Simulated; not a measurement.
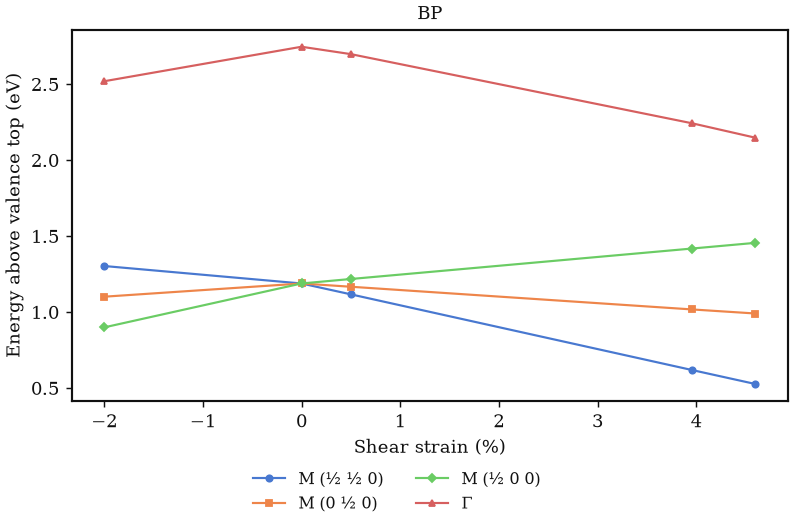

Lowest conduction level at each named k point, counted from the valence-band top at Γ.

System: wurtzite BP, space group P6_3mc, 4 atoms in the cell, relaxed with r2SCAN; unstrained, a = 3.191 Å, c = 5.295 Å (hexagonal axes). The cell is sheared in the xy plane (engineering strain), and the atoms are relaxed again with r2SCAN. Points keep the names of the unstrained cell; those that the strain makes unlike carry their reduced coordinates. PBE, built-in PAW set, no spin polarisation, no spin-orbit coupling, 12×12×6 k mesh, 420 eV cutoff, Fermi-Dirac smearing of 0.02 eV.

> How does the strain split the M points of the conduction band?

Unstrained, the M points are equivalent. At +4.6 % the lowest conduction level is 0.53 eV at M (½ ½ 0), 0.99 eV at M (0 ½ 0) and 1.46 eV at M (½ 0 0) above the valence top, a splitting of 0.93 eV, or 202 meV for each 1 % of strain on average.

The values:
```csv
strain,M (½ ½ 0) (eV),M (0 ½ 0) (eV),M (½ 0 0) (eV),Γ (eV)
−2 %,1.30,1.10,0.90,2.52
0 %,1.19,1.19,1.19,2.75
+0.5 %,1.12,1.17,1.22,2.70
+3.96 %,0.62,1.02,1.42,2.24
+4.6 %,0.53,0.99,1.46,2.15
```

The smallest gap over all k points computed is 0.90, 1.04, 1.02, 0.62 and 0.53 eV in turn; it lies up to 0.15 eV under the lowest value plotted. The strain splits the twofold valence top at Γ, and levels count from its highest part. LDA, GGA and most meta-GGA functionals understate gaps. The usual form of BP is zincblende.

Time and hardware: 5 timed runs behind this (PBE single point; inputs of 4 atoms) took 6.2 to 28 s of wall time each (median 11 s), on 2 to 4 threads (processor not recorded). Launch command of the longest: `dft run input.yaml --threads 2 --pin off --max-ram 2211MiB --backend cpu --events-out ev --progress --plain --runs-dir out`. The program was a development build.
